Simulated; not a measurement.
# Geometry relaxation of MgO (part 3 of 3)

MgO (P6₃mc, 4 atoms in the cell); DFT, PBE, PAW with the program's default frozen-core files, scalar-relativistic, no spin polarisation; cutoff 420 eV, 12×12×7 k-mesh, Fermi–Dirac smearing of 0.08 eV. Its volume is 0.80 times that of the source entry. It belongs to a series of runs on one base structure; here: shape and atoms relaxed at 0.8 of the volume.

**Output, continued**
```
  k-point 75: bands = ["-64.2521", "-64.2521", "-31.0883", "-31.0883", "-31.0380", "-31.0233", "-30.9708", "-30.9708", "-8.5663", "-8.5663", "3.6601", "3.6601", "4.4581", "5.1054", "7.0726", "7.0726", "15.9627", "16.3529", "19.6209", "19.6209"]
--- Relaxed structure (11 steps of the walk, 10 accepted, 2 SCFs on fresh bases) ---
  F+E_penalty+E_count = -4987.67142762 eV   max|allowed force component| = 3.349e-4 eV/Å   (the final SCF, on the basis selected at the relaxed cell)
  cell:  # Å, volume = 38.9859 Å³
    - [3.3387849050318033, 3.13236780584672e-11, -9.028963728377271e-18]
    - [-1.6693924525430286, 2.8914725455138943, 6.711489884643232e-18]
    - [-1.3952063207575247e-17, 3.920139640166771e-18, 4.038317506575671]
  atoms:
    - { symbol: Mg, position: [0.3333333333333333, 0.6666666666666666, -0.06200510063563227] }
    - { symbol: Mg, position: [0.6666666666666666, 0.3333333333333333, 0.4379948993643678] }
    - { symbol: O, position: [0.3333333333333333, 0.6666666666666666, 0.4380051006356324] }
    - { symbol: O, position: [0.6666666666666666, 0.3333333333333333, 0.9380051006356325] }
```

**File rho_z.tsv**
```
# z_ang	rho[e/angstrom^3]
# format = dft-planar-average/11
# lattice	3.338784905	0.000000000	-0.000000000
# lattice	-1.669392453	2.891472546	0.000000000
# lattice	-0.000000000	0.000000000	4.038317507
# sites	4
# site	12	-0.000000000	1.927648364	-0.250396283
# site	12	1.669392453	0.963824182	1.768762470
# site	8	-0.000000000	1.927648364	1.768803666
# site	8	1.669392453	0.963824182	3.787962419
0.000000	1.438803e0
0.149567	8.270279e-1
0.299135	4.240018e-1
0.448702	2.450331e-1
0.598269	1.762467e-1
0.747837	1.552411e-1
0.897404	1.705599e-1
1.046971	2.299428e-1
1.196539	3.849910e-1
1.346106	7.488715e-1
1.495673	1.341257e0
1.645240	1.911429e0
1.794808	2.087624e0
1.944375	1.740227e0
2.093942	1.119003e0
2.243510	5.924126e-1
2.393077	3.136420e-1
2.542644	2.026196e-1
2.692212	1.610532e-1
2.841779	1.583291e-1
2.991346	1.932036e-1
3.140914	2.891515e-1
3.290481	5.343392e-1
3.440048	1.025616e0
3.589616	1.653771e0
3.739183	2.066267e0
3.888750	1.971174e0
```

**File v_z.tsv**
```
# z_ang	v_es[eV]	v_tot[eV]
# format = dft-planar-average/11
# xc	pbe
# density_cutoff_ev	1680
# datasets	Mg=:simpson_from_first_knot:soft	O=:simpson_from_first_knot:soft
# lattice	3.338784905	0.000000000	-0.000000000
# lattice	-1.669392453	2.891472546	0.000000000
# lattice	-0.000000000	0.000000000	4.038317507
# sites	4
# site	12	-0.000000000	1.927648364	-0.250396283
# site	12	1.669392453	0.963824182	1.768762470
# site	8	-0.000000000	1.927648364	1.768803666
# site	8	1.669392453	0.963824182	3.787962419
0.000000	-2.766305e0	-1.472754e1
0.149567	9.874949e-1	-1.009390e1
0.299135	4.959615e0	-4.934894e0
0.448702	7.906723e0	-9.191998e-1
0.598269	9.093645e0	8.045416e-1
0.747837	9.402410e0	1.391213e0
0.897404	9.176891e0	9.492046e-1
1.046971	8.187415e0	-5.301860e-1
1.196539	5.513081e0	-4.189201e0
1.346106	1.598299e0	-9.322979e0
1.495673	-2.245210e0	-1.409088e1
1.645240	-5.027185e0	-1.745180e1
1.794808	-5.765216e0	-1.831246e1
1.944375	-4.255668e0	-1.653240e1
2.093942	-9.696544e-1	-1.252544e1
2.243510	3.004202e0	-7.519025e0
2.393077	6.656709e0	-2.634435e0
2.542644	8.675195e0	1.591250e-1
2.692212	9.315427e0	1.211098e0
2.841779	9.355667e0	1.292855e0
2.991346	8.831106e0	3.892463e-1
3.140914	7.089462e0	-2.042176e0
3.290481	3.612672e0	-6.723973e0
3.440048	-3.866220e-1	-1.180565e1
3.589616	-3.845616e0	-1.603834e1
3.739183	-5.678858e0	-1.821303e1
3.888750	-5.284078e0	-1.775402e1
```

**Trajectory as extended XYZ (Å, eV, eV/Å), 13 frames, from step=1 to step=13**
```
4
Lattice="3.0770 0.0000 0.0000 -1.5385 2.6647 0.0000 0.0000 0.0000 4.7547" Properties=species:S:1:pos:R:3:forces:R:3 step=1 energy=-4986.99357 pressure_GPa=40.23
Mg    0.0000    1.7765   -0.0377    0.0000   0.0000  -0.1898
Mg    1.5385    0.8882    2.3397    0.0000   0.0000  -0.1898
O     0.0000    1.7765    1.8255    0.0000   0.0000   0.1897
O     1.5385    0.8882    4.2028    0.0000   0.0000   0.1897
4
Lattice="3.0916 0.0000 0.0000 -1.5458 2.6774 0.0000 0.0000 0.0000 4.7100" Properties=species:S:1:pos:R:3:forces:R:3 step=2 energy=-4987.01074 pressure_GPa=39.81
Mg    0.0000    1.7849   -0.0457    0.0000   0.0000  -0.2744
Mg    1.5458    0.8925    2.3093    0.0000   0.0000  -0.2744
O     0.0000    1.7849    1.8166    0.0000   0.0000   0.2744
O     1.5458    0.8925    4.1716    0.0000   0.0000   0.2744
4
Lattice="3.1056 0.0000 0.0000 -1.5528 2.6895 0.0000 0.0000 0.0000 4.6676" Properties=species:S:1:pos:R:3:forces:R:3 step=3 energy=-4987.02872 pressure_GPa=39.31
Mg    0.0000    1.7930   -0.0542    0.0000   0.0000  -0.3366
Mg    1.5528    0.8965    2.2795    0.0000   0.0000  -0.3366
O     0.0000    1.7930    1.8092    0.0000   0.0000   0.3367
O     1.5528    0.8965    4.1430    0.0000   0.0000   0.3367
4
Lattice="3.1198 0.0000 0.0000 -1.5599 2.7018 0.0000 0.0000 0.0000 4.6253" Properties=species:S:1:pos:R:3:forces:R:3 step=4 energy=-4987.04901 pressure_GPa=38.71
Mg    0.0000    1.8012   -0.0634    0.0000   0.0000  -0.3890
Mg    1.5599    0.9006    2.2492    0.0000   0.0000  -0.3890
O     0.0000    1.8012    1.8025    0.0000   0.0000   0.3891
O     1.5599    0.9006    4.1152    0.0000   0.0000   0.3891
4
Lattice="3.1345 0.0000 0.0000 -1.5673 2.7146 0.0000 0.0000 0.0000 4.5817" Properties=species:S:1:pos:R:3:forces:R:3 step=5 energy=-4987.07282 pressure_GPa=38.00
Mg    0.0000    1.8097   -0.0734    0.0000   0.0000  -0.4388
Mg    1.5673    0.9049    2.2174    0.0000   0.0000  -0.4388
O     0.0000    1.8097    1.7962    0.0000   0.0000   0.4389
O     1.5673    0.9049    4.0870    0.0000   0.0000   0.4389
4
Lattice="3.2164 0.0000 0.0000 -1.6082 2.7855 0.0000 0.0000 0.0000 4.3515" Properties=species:S:1:pos:R:3:forces:R:3 step=6 energy=-4987.25014 pressure_GPa=32.98
Mg    0.0000    1.8570   -0.1273    0.0000   0.0000  -0.7715
Mg    1.6082    0.9285    2.0485    0.0000   0.0000  -0.7715
O     0.0000    1.8570    1.7634    0.0000   0.0000   0.7715
O     1.6082    0.9285    3.9392    0.0000   0.0000   0.7715
4
Lattice="3.2992 0.0000 0.0000 -1.6496 2.8572 0.0000 0.0000 0.0000 4.1358" Properties=species:S:1:pos:R:3:forces:R:3 step=7 energy=-4987.47990 pressure_GPa=27.62
Mg    0.0000    1.9048   -0.1803    0.0000   0.0000  -0.9281
Mg    1.6496    0.9524    1.8876    0.0000   0.0000  -0.9281
O     0.0000    1.9048    1.7353    0.0000   0.0000   0.9282
O     1.6496    0.9524    3.8032    0.0000   0.0000   0.9282
4
Lattice="3.3871 0.0000 0.0000 -1.6935 2.9333 0.0000 0.0000 0.0000 3.9240" Properties=species:S:1:pos:R:3:forces:R:3 step=8 energy=-4987.28229 pressure_GPa=28.59 accepted=F
Mg    0.0000    1.9555   -0.3145    0.0000   0.0000   2.0570
Mg    1.6935    0.9778    1.6475    0.0000   0.0000   2.0570
O     0.0000    1.9555    1.7899    0.0000   0.0000  -2.0567
O     1.6935    0.9778    3.7519    0.0000   0.0000  -2.0567
4
Lattice="3.3331 0.0000 0.0000 -1.6666 2.8866 0.0000 0.0000 0.0000 4.0520" Properties=species:S:1:pos:R:3:forces:R:3 step=9 energy=-4987.63064 pressure_GPa=24.93
Mg    0.0000    1.9244   -0.2514    0.0000   0.0000   0.0024
Mg    1.6666    0.9622    1.7746    0.0000   0.0000   0.0024
O     0.0000    1.9244    1.7749    0.0000   0.0000  -0.0024
O     1.6666    0.9622    3.8009    0.0000   0.0000  -0.0024
4
Lattice="3.3316 0.0000 0.0000 -1.6658 2.8852 0.0000 0.0000 0.0000 4.0559" Properties=species:S:1:pos:R:3:forces:R:3 step=10 energy=-4987.63069 pressure_GPa=24.95
Mg    0.0000    1.9235   -0.2515    0.0000   0.0000   0.0001
Mg    1.6658    0.9617    1.7765    0.0000   0.0000   0.0001
O     0.0000    1.9235    1.7765    0.0000   0.0000  -0.0001
O     1.6658    0.9617    3.8044    0.0000   0.0000  -0.0001
4
Lattice="3.3316 0.0000 0.0000 -1.6658 2.8852 0.0000 0.0000 0.0000 4.0559" Properties=species:S:1:pos:R:3:forces:R:3 step=11 energy=-4987.67018 pressure_GPa=26.22
Mg    0.0000    1.9235   -0.2515    0.0000   0.0000   0.0001
Mg    1.6658    0.9617    1.7765    0.0000   0.0000   0.0001
O     0.0000    1.9235    1.7765    0.0000   0.0000  -0.0001
O     1.6658    0.9617    3.8044    0.0000   0.0000  -0.0001
4
Lattice="3.3388 0.0000 0.0000 -1.6694 2.8915 0.0000 0.0000 0.0000 4.0383" Properties=species:S:1:pos:R:3:forces:R:3 step=12 energy=-4987.67140 pressure_GPa=26.23
Mg    0.0000    1.9276   -0.2504    0.0000   0.0000   0.0004
Mg    1.6694    0.9638    1.7688    0.0000   0.0000   0.0004
O     0.0000    1.9276    1.7688    0.0000   0.0000  -0.0003
O     1.6694    0.9638    3.7880    0.0000   0.0000  -0.0003
4
Lattice="3.3388 0.0000 0.0000 -1.6694 2.8915 0.0000 0.0000 0.0000 4.0383" Properties=species:S:1:pos:R:3:forces:R:3 step=13 energy=-4987.67143 pressure_GPa=26.23
Mg    0.0000    1.9276   -0.2504    0.0000   0.0000   0.0003
Mg    1.6694    0.9638    1.7688    0.0000   0.0000   0.0003
O     0.0000    1.9276    1.7688    0.0000   0.0000  -0.0003
O     1.6694    0.9638    3.7880    0.0000   0.0000  -0.0003
```

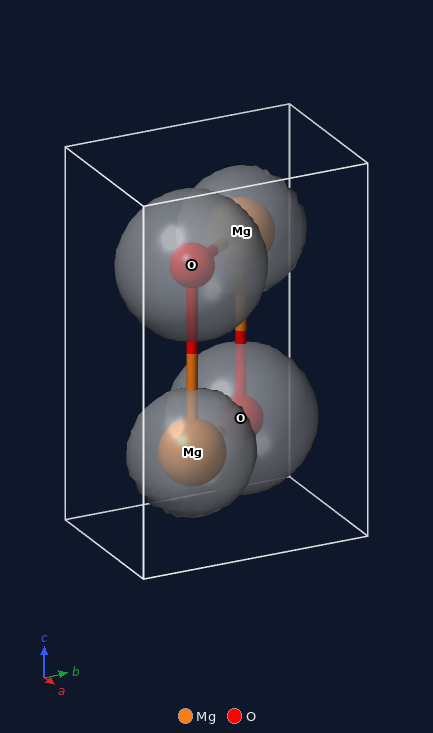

Fig. 1: Isosurface of the valence pseudo-density at 0.8 e/Å³ (grey), seen slightly off an axis. Sticks mark near contacts. The outline is the cell set on symmetry axes. At this value the density breaks into separate islands; it holds about 80 % of the electrons treated as valence (semicore included). It is pinched off along the Mg–O (1.93 Å) and Mg–O (2.02 Å) contacts. On the grid the lowest density along these lines, outside the cores, is 0.41 e/Å³ (Mg–O, 1.93 Å) and 0.34 e/Å³ (Mg–O, 2.02 Å). Core electrons are frozen (PAW), so the fields are smoothed inside the atomic spheres.

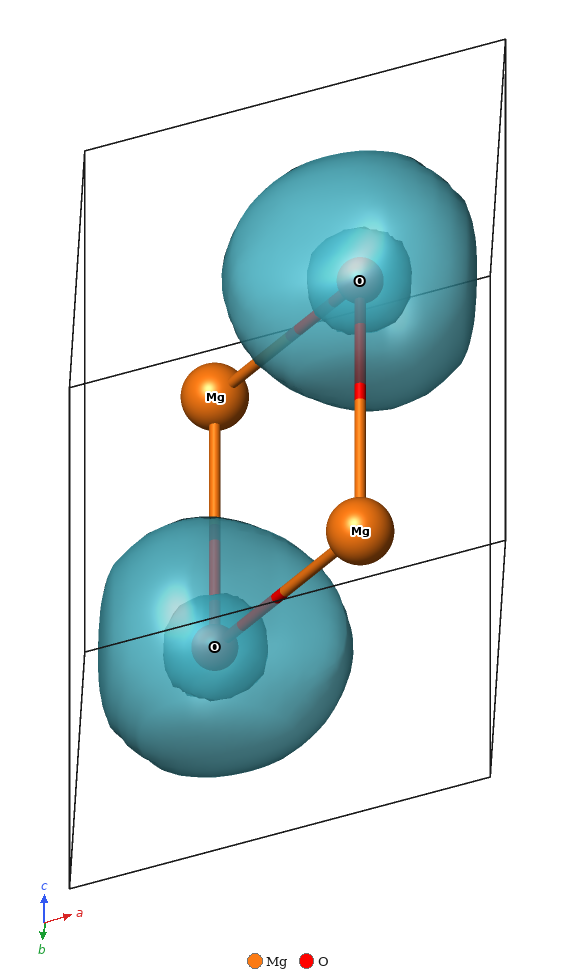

Fig. 2: Isosurface of the ELF at 0.7 (cyan), seen at an oblique angle. Only the valence region is drawn (cores and ρ < 0.01 e/Å³ removed). Sticks mark near contacts. The outline is the cell set on symmetry axes. Profiles from the grid: Mg–O (1.93 Å): the ELF is about 0.35 at the midpoint. Mg–O (2.02 Å): the ELF is about 0.35 at the midpoint.

This output came from the following input.

**The input**
```yaml
crystal:
  lattice:
    - [3.0769866067, 0.0, 0.0]
    - [-1.5384933034, 2.6647485685, 0.0]
    - [0.0, 0.0, 4.7547329812]
  atoms:
    - { symbol: Mg, position: [0.3333333333, 0.6666666667, -0.0079274831] }
    - { symbol: Mg, position: [0.6666666667, 0.3333333333, 0.4920725169] }
    - { symbol: O, position: [0.3333333333, 0.6666666667, 0.3839274831] }
    - { symbol: O, position: [0.6666666667, 0.3333333333, 0.8839274831] }
kpoints:
  mp_grid: { grid: [12, 12, 7] }
scf:
  occupations: { method: fermi_dirac, width: 0.08 }
hamiltonian:
  xc: pbe
  pseudopotentials: { kind: paw }
output:
  forces: true
  stress: true
  write_density: true
  write_potential: true
  elf: true
  volumetric_format: npy
relax:
  f_tol: 0.005
  max_steps: 30
  cell: { stress_tol: 0.11, fix: [volume] }
```

Launch command:
```bash
dft run input.yaml --threads 1 --pin off --max-ram 3072MiB --backend cpu --events-out ev --progress --plain --runs-dir out
```

**Summary**

```tsv
quantity	value
outcome	converged
space group (tolerance 0.01 Å)	P6₃mc (186) → P6₃/mmc (194)
electrons treated	32
free energy	−4987.6714 eV
Fermi energy	9.719 eV
gap on the k-point mesh	4.08 eV
pressure	26.23 GPa
final volume	38.99 Å³
largest force (length of the vector) at the end	under 0.001 eV/Å
final cell	a = 3.339 Å, b = 3.339 Å, c = 4.038 Å, α = 90.00°, β = 90.00°, γ = 120.00°
hardware	1 thread of Intel Xeon (Sapphire Rapids), 64 GiB of memory available, shared host
wall time	44 s
peak memory	0.41 GiB
```

The cell is under a pressure of 26 GPa at this level, so it is not at its equilibrium volume.
